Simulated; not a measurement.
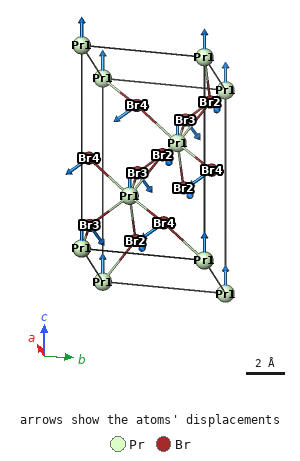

The lowest optical mode of crystalline PrBr3 (a generated structure), space group R32 (No. 155), at the zone centre. The blue arrows are the displacements of the atoms (eigenvector over the root of the mass), of arbitrary overall length and sign. A ball-and-stick model of the conventional cell (3 times the calculation's cell), seen from a free direction. Lengths and directions refer to the drawn axes.

Theory: DFT PBE, scalar-relativistic, plane waves, PAW; 4f electrons in the core of a trivalent norm-conserving potential. (plane-wave cutoff 660 eV; k-point mesh 6 × 6 × 6; occupations fixed; no spin polarisation)

Frequencies are those without the non-analytic (LO–TO) term.

Is the structure stable against all modes at this point?

Yes: this softest mode has a real frequency, and so have all others here. That speaks for this wave vector alone: the rest of the zone isn't judged here. This is the A₂ mode at 51 cm⁻¹, the lowest optical level, infrared-active by symmetry. It mainly bends the Br–Pr bonds; the kinetic energy is shared as Br 65 %, Pr 35 %. Its infrared intensity is 1.5 (D/Å)²/amu.

Run time: the PBE phonon run behind this needed 12 min on one thread of Intel Xeon at 2.7 GHz, with a peak memory of 2.4 GiB. The command was `dft run input.yaml --threads 1 --pin off --max-ram 2560MiB --backend cpu --events-out ev --progress --plain --runs-dir out`. The host was shared, so the time is rough. The program was a development build.
